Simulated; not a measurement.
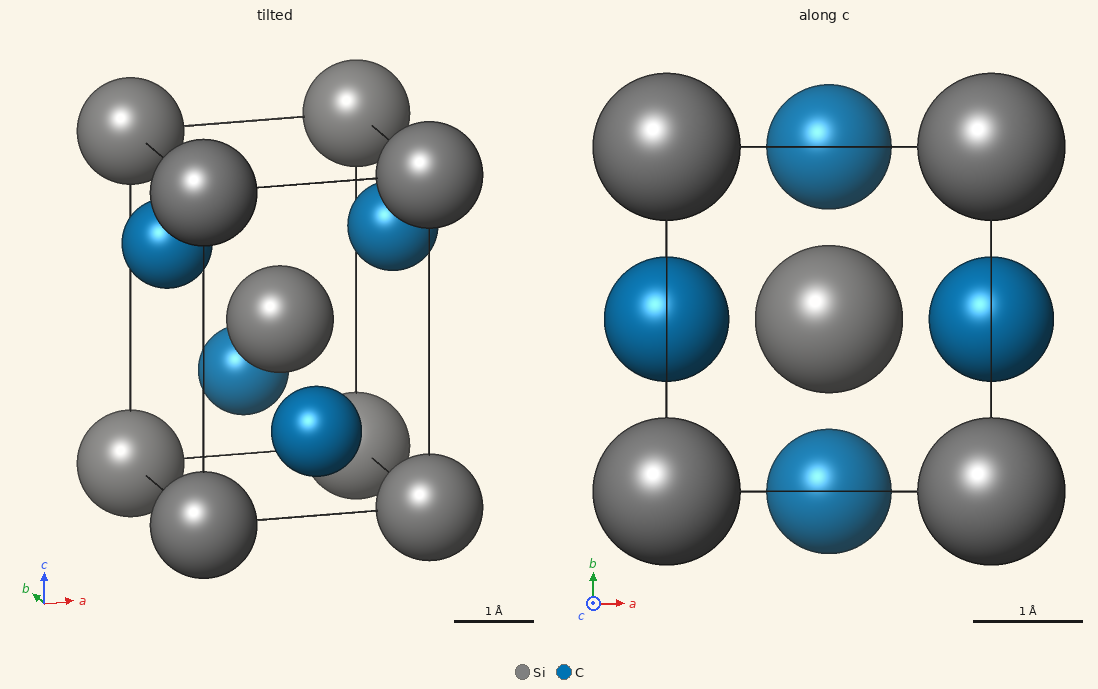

The structure above is drawn in spheres-only style and viewed slightly off an axis and along the c axis. One conventional unit cell is framed, with atoms on its boundary repeated.

SiC, space group Imm2 (No. 44), a = 2.989 Å, b = 3.171 Å, c = 4.356 Å, α = 90.00°, β = 90.00°, γ = 90.00°. Its origin is a structure type filled with these elements by a generator (whether the compound takes this form wasn't checked). The cell was then strained or its atoms displaced on purpose. It went into a calculation with the program.

This one geometry was computed with an electronic-structure code (DFT, plane waves, PAW) at three levels of theory: HSE06, r2SCAN and PBE. It was relaxed with r2SCAN and then strained.

**Which level gives the highest pressure at this volume, and what does that say about its equilibrium volume?**

Highest: PBE (4.1 GPa), which points to the largest equilibrium volume. Lowest, with the smallest volume: HSE06 (-0.6 GPa). Levels within 0.5 GPa of each other can't be told apart.

**How does the band gap change with the level of theory?**

PBE: a gap of 0.90 eV, indirect; r2SCAN: a gap of 1.23 eV, indirect; HSE06: a gap of 1.76 eV, indirect.

**Collect the results in a table.**

| level | cutoff (eV) | k-mesh of the run's cell | gap (eV) | pressure (GPa) |
| --- | --- | --- | --- | --- |
| HSE06 | 420 | 8×8×8 | 1.76 | -0.6 |
| r2SCAN | 500 | 10×10×10 | 1.23 | 0.6 |
| PBE | 420 | 10×10×10 | 0.90 | 4.1 |

Gaps are taken on the k-mesh, the band path or extra points of each run.

Wall time of the runs with 2 atoms in the input: PBE single point, 1.5 s; r2SCAN single point, 2.9 s; HSE06 single point, 26 s. They ran on 4 threads (processor not recorded). This isn't a like-for-like benchmark. The program was a development build.
